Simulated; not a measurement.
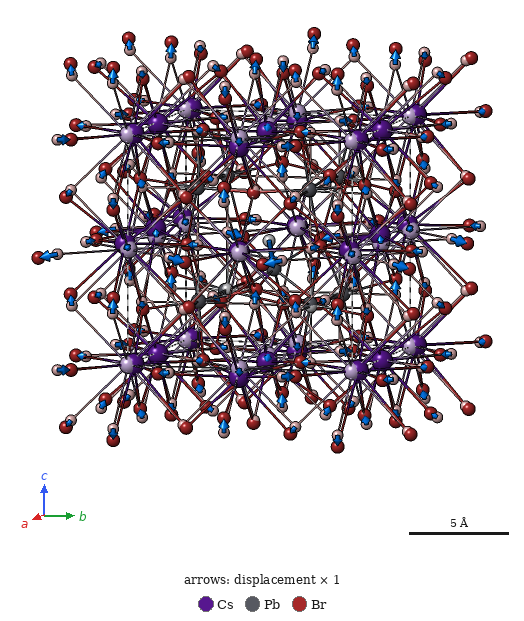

This is a relaxation of a defect cell of composition Cs₇Pb₉Br₂₄ (cell charge +1). The starting structure is drawn faded, the final one solid; blue arrows show the displacements, at their true length.

Style: ball-and-stick. Shown: the cell of the calculation (origin shifted), slightly off an axis.

Theory: DFT, PBEsol, PAW, plane waves. Set-up: plane-wave cutoff 420 eV; k-point mesh 1 × 1 × 1; mesh shifted by (0.25, 0.25, 0.25); no spin polarisation; atoms relaxed in a fixed cell; force threshold 0.03 eV/Å; at most 80 steps.

> What happened in the run?

The largest move is that of a Pb atom, 1.66 Å along [−1 0 −2]. By element the largest moves are Pb 1.66 Å, Br 1.02 Å, Cs 0.46 Å. The cell doesn't change. Near-neighbour distances that change, for instance: Br–Cs 4.147 → 5.433 Å, Br–Pb 4.112 → 2.879 Å, Br–Pb 4.170 → 2.996 Å, Br–Pb 4.164 → 3.096 Å. New near contacts form: Br–Pb (4.11 → 2.88 Å), Br–Pb (4.14 → 3.08 Å), Br–Pb (4.14 → 3.17 Å), Br–Pb (4.16 → 3.10 Å). Near contacts open: Br–Cs (4.15 → 5.43 Å). Among the angles between lasting bonds that change: Pb–Br–Pb 179.2° → 141.2°, Pb–Br–Pb 178.6° → 141.7°, Pb–Br–Pb 178.5° → 146.1°. Over 21 accepted moves (23 points after the start) the energy falls by 2.855 eV per cell of the calculation. The largest force component goes from 0.3 to 0.028 eV/Å. 2 steps only repeated the SCF at the same geometry.

Limits of the set-up: the cell is charged, on a uniform background, and energies carry no finite-size correction.

The PBEsol relaxation behind this (40 atoms in its input) needed 3.6 min (wall time) on 7 threads of Arm Neoverse V2. Command: `dft run in.yaml --threads 7 --pin off --max-ram 13300MiB --runs-dir r --events-out ev --progress --plain`. The host was shared with other jobs. The program was a development build.
